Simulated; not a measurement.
**Ti2Cd: density, localisation and related maps**

Input file:

```
crystal:
  lattice:
    - [2.9100113941, 0.0, 0.0]
    - [0.0, 2.9100113941, 0.0]
    - [0.0, 0.0, 13.0568620115]
  atoms:
    - { symbol: Ti, position: [0.0, 0.0, 0.8469455131] }
    - { symbol: Ti, position: [0.0, 0.0, 0.1530544869] }
    - { symbol: Ti, position: [0.0, 0.0, 0.5], spin: 0.91 }
    - { symbol: Ti, position: [0.5, 0.5, 0.0] }
    - { symbol: Cd, position: [0.5, 0.5, 0.3300785795] }
    - { symbol: Cd, position: [0.5, 0.5, 0.6699214205] }
basis:
  ecutwfc: 420
kpoints:
  mp_grid: { grid: [10, 10, 4] }
  band_path:
    path:
      - [[0.0, 0.0, 0.0], [0.0, 0.5, 0.0], [0.5, 0.5, 0.0], [0.0, 0.0, 0.0], [0.0, 0.0, 0.5], [0.0, 0.5, 0.5], [0.5, 0.5, 0.5], [0.0, 0.0, 0.5]]
      - [[0.0, 0.5, 0.0], [0.0, 0.5, 0.5]]
      - [[0.5, 0.5, 0.0], [0.5, 0.5, 0.5]]
    npoints: 14
hamiltonian:
  xc: pbe
scf:
  occupations: { method: gaussian, width: 0.1 }
  n_extra_bands: 15
output:
  forces: true
  stress: true
  eigenvalues: true
  populations: true
  dos: { projected: true, de: 0.02, nscf_kmesh: { grid: [12, 12, 5] } }
  bader: true
  write_density: true
  write_potential: true
  elf: true
  volumetric_format: npy
magnetization:
  spin_polarized: true
```

Launched as:

```sh
dft run input.yaml --threads 1 --pin off --max-ram 2560MiB --backend cpu --events-out ev --progress --plain --runs-dir out
```

Below, planes, directions and counts refer to the conventional cell (a = 2.91 Å, b = 2.91 Å, c = 13.06 Å, α = 90.00°, β = 90.00°, γ = 90.00°).

Space group P4/mmm; a structure from a database of computed crystals, not necessarily the ambient phase; a generated structure, not necessarily the stable one; spin-polarised.

The calculation used an electronic-structure code, DFT PBE, scalar-relativistic, plane waves, PAW.

The density is the valence pseudo-density of a PAW calculation; it isn't the true density close to the nuclei.

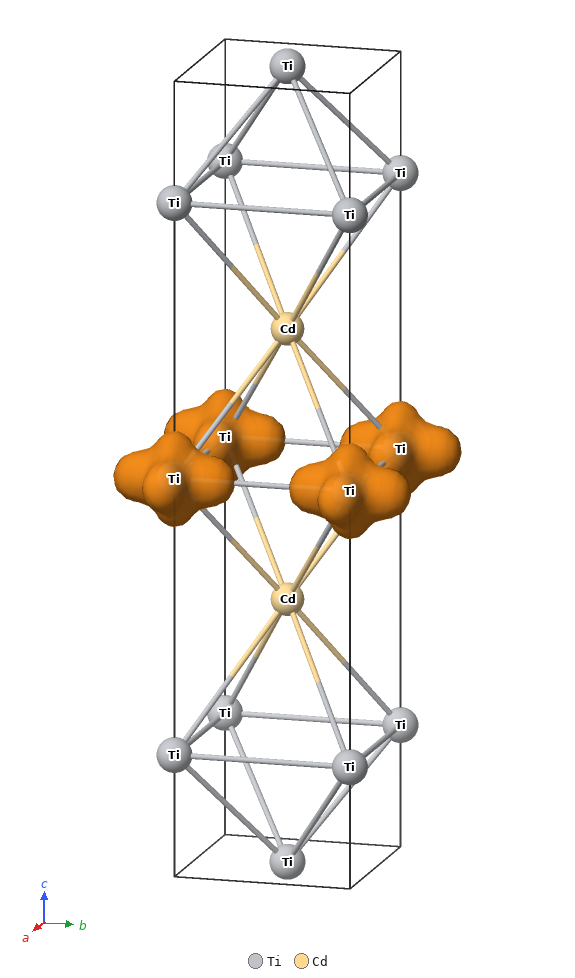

Figure 1. Isosurface of the magnetisation density (up minus down) at +0.15 e/Å³ (orange), seen slightly off an axis. Sticks mark near contacts.

Q: Which atoms carry the moments, and with what signs?

A: The spin density sits on Ti: +0.8 μB in one cell of 6 atoms: parallel moments, as they must be, since the calculation's own cell holds one magnetic site. The cell of the calculation (6 atoms) carries 1.0 μB of net spin moment.

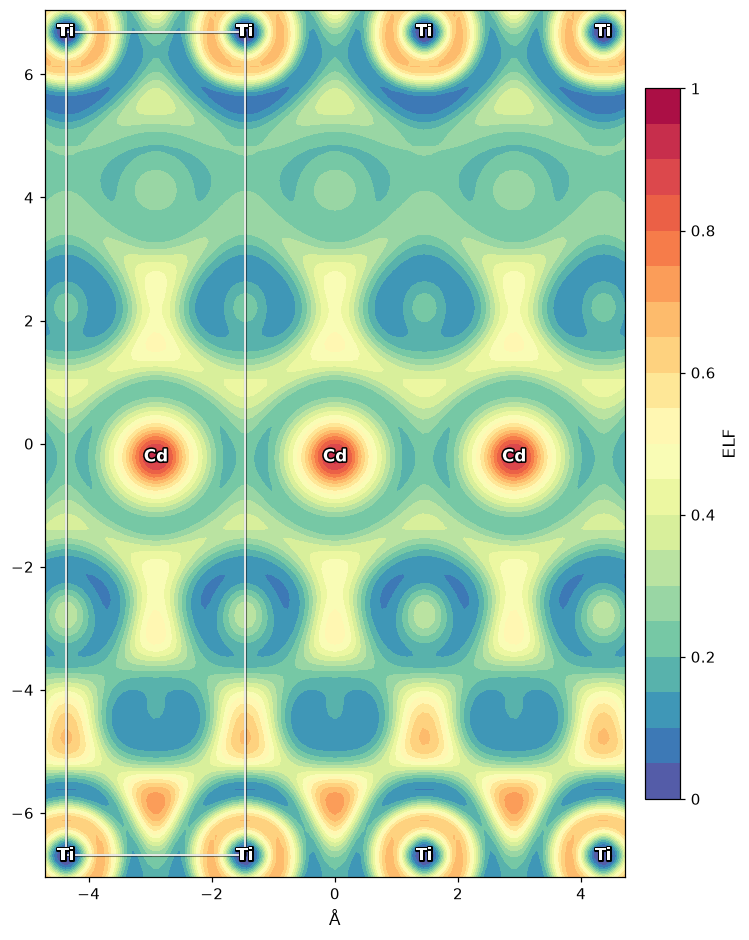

Figure 2. Electron localisation function on the (101) plane of the conventional cell.

Q: What does the map show?

A: Atoms in the plane: Ti and Cd.
Atoms just off the plane (Ti, 0.9 Å away and Cd, 0.9 Å away) can leave unmarked features too.
Cd–Cd (2.91 Å): the ELF is about 0.20 at the midpoint; no localised pair shows between them.
Ti–Ti (2.91 Å): the ELF is about 0.25 at the midpoint; no shared electron pair shows on this line.
The ELF has a maximum of about 0.75 in the space between the atoms, on no atom or two-centre bond.
The features right at Ti and Cd lie inside the PAW spheres, where the map follows smoothed inner orbitals and isn't to be read closely.

Q: Metal or insulator at this level of theory?

A: It has no gap at the Fermi level in this calculation.

Q: What Bader charges does the calculation give?

A: Electrons move from Ti towards Cd. Bader charges: Ti +0.21 to +0.79 and Cd −0.74 e.

Run time: the PBE single point behind this (6 atoms in its input) needed 3 min of wall time on one thread of Arm Neoverse V1, with a peak memory of 0.91 GiB. The host was shared, so the time is rough. The program was a development build.
